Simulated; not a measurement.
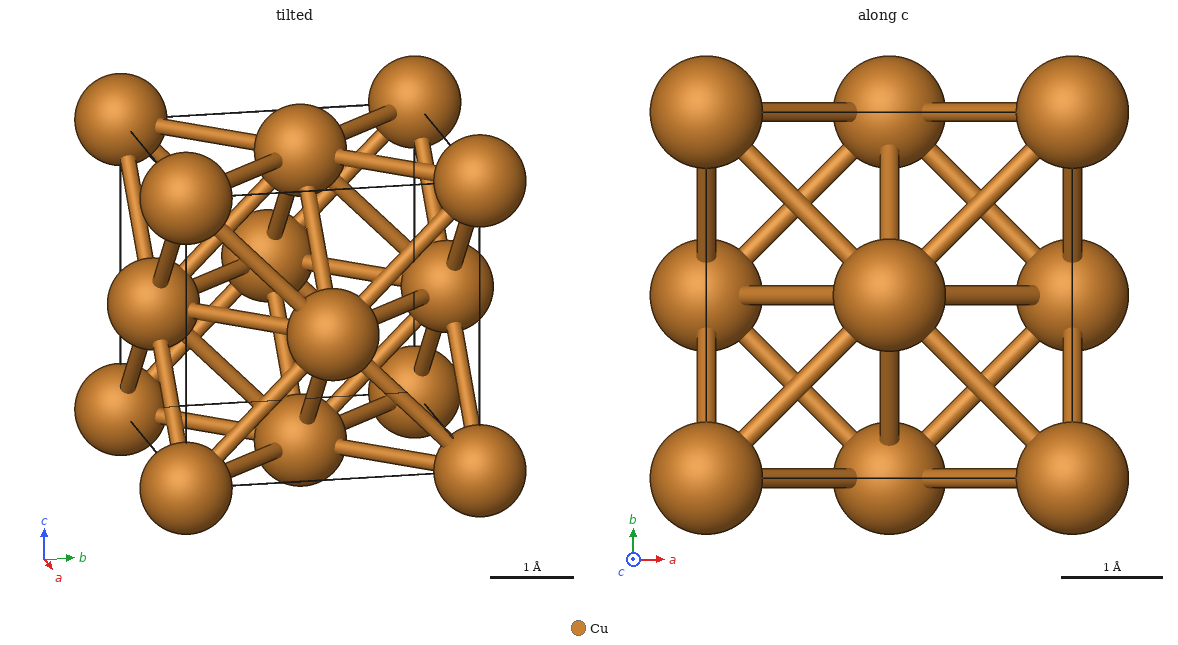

The figure gives a ball-and-stick picture of the atoms, viewed slightly off an axis and along the c axis. The conventional unit cell is drawn as a box.

Cu, face-centred cubic (Cu type), space group Fm-3m (No. 225), a = 3.630 Å, b = 3.630 Å, c = 3.630 Å, α = 90.00°, β = 90.00°, γ = 90.00°. The model was built from a random cell made by a generator, so it need not be a real form of the element. Earlier steps of the study may have refined or changed the cell and positions. It went into a calculation with the program.

This one geometry was computed with an electronic-structure code (DFT, plane waves, PAW) at three levels of theory: PBEsol, r2SCAN and PBE.

**Which level gives the highest pressure at this volume, and what does that say about its equilibrium volume?**

Highest: PBE (0.0 GPa), which points to the largest equilibrium volume. Lowest, with the smallest volume: PBEsol (-8.1 GPa). Levels within 0.5 GPa of each other can't be told apart.

**How does the band gap change with the level of theory?**

All levels give a metal.

**Collect the results in a table.**

| level | cutoff (eV) | k-mesh of the run's cell | gap (eV) | pressure (GPa) |
| --- | --- | --- | --- | --- |
| PBEsol | 420 | 26×26×26 | metal | -8.1 |
| r2SCAN | 500 | 26×26×26 | metal | -6.4 |
| PBE | 420 | 26×26×26 | metal | 0.0 |

Gaps are taken on the k-mesh, the band path or extra points of each run.

Wall-clock times: PBEsol single point, 13 s; PBE single point, 13 s; r2SCAN single point, 21 s. They ran on one thread of Arm Neoverse V2. Launch command: `dft run input.yaml --threads 1 --pin off --max-ram 2560MiB --backend cpu --events-out ev --progress --plain --runs-dir out`. The times give a sense of scale, and aren't a controlled comparison. The hosts were shared, so the times are rough. The program was a development build.
